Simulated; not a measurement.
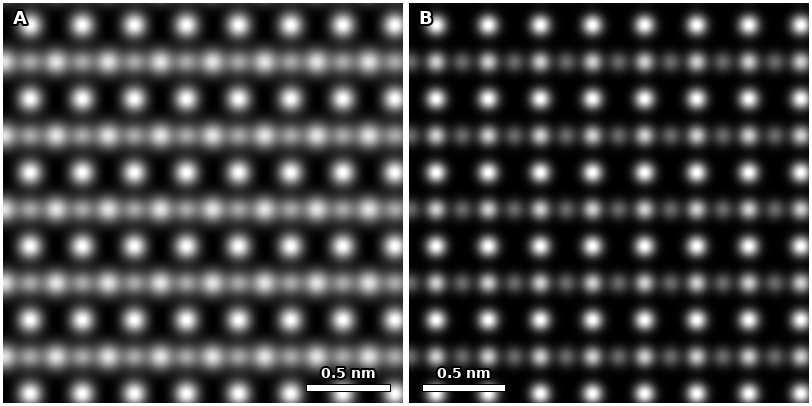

Two simulated images of the same area of Al3Cu2 (Pm-3m, No. 221) along [110], with a probe of 1.01 Å. One is incoherent Z contrast (Z^1.7 per atom), the other the projected potential of neutral atoms blurred by the probe (iDPC-like, thin sample). Brightness is counted from the darkest point of the image. Structure used: the geometry given to an electronic-structure calculation, possibly off equilibrium; the starting structure was generated, so it need not be a known form of this composition.

Q: Which panel is which, and how can one tell?

B is the Z-contrast image and A the potential image. The columns of 2 Al per repeat reach about 41 % of the brightest peak (1 Cu + 1 Al) in B but about 88 % in A, mainly since the potential grows much more slowly with atomic number.

Time and hardware: the PBE single point behind this (5 atoms in its input) took 2.4 min on one thread of Arm Neoverse N1. The host was shared, so the time is rough. The program was a development build.
